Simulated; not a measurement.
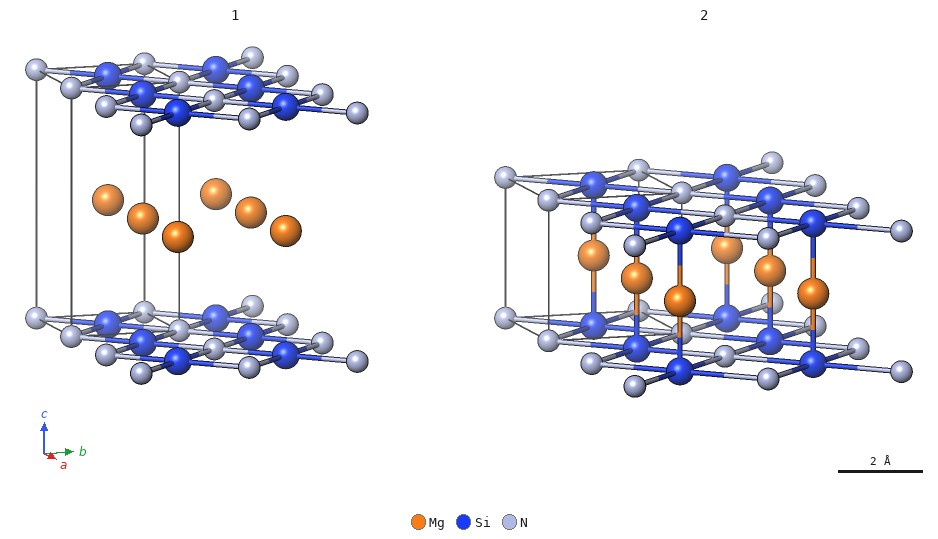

Two geometries of a crystal of MgSiN (a generated structure, set up in P4/mmm) (coarse preliminary run), drawn at one scale. One is the start of a relaxation, the other its converged end. Style: ball-and-stick. Shown: the cell of the calculation, repeated 3 × 2 × 1 with one cell outlined, slightly off an axis.

These are results of an electronic-structure code, DFT PBE, scalar-relativistic, plane waves, PAW, not measurements. Settings: plane-wave cutoff 420 eV; k-point mesh 6 × 6 × 6; occupations gaussian; smearing width 0.1 eV; no spin polarisation; cell and atoms relaxed; force threshold 0.04 eV/Å; at most 70 steps.

Question: Which geometry has the lower energy?

Answer: Structure 1 is the relaxed one. The atoms keep their places relative to the cell (all moves are under 0.005 Å). The volume changes by +16.0 %, with a = b 3.373 → 2.733 Å (−19.0 %), c 3.436 → 6.072 Å (+76.7 %). Some distances before and after: Mg–Si 1.718 → 3.036 Å, Si–Si 3.373 → 2.733 Å, Mg–Mg 3.373 → 2.733 Å, N–Si 2.385 → 1.932 Å. Near contacts open: Mg–Si (1.72 → 3.04 Å). The space group stays P4/mmm (No. 123). Over 18 accepted moves (21 points after the start) the energy falls by 4194 meV per atom. All forces vanish by symmetry, so only the cell relaxes. The pressure goes from 75.99 to 0.18 GPa. The SCF was repeated 3 times at an unchanged geometry on a basis and grid sized afresh for the cell, which shifted the energy by 195 meV per atom at most. Cost: 19 s on 1 thread of Intel(R) Xeon(R) 6975P-C (Granite Rapids), with other jobs on the host, peak memory 0.34 GiB.
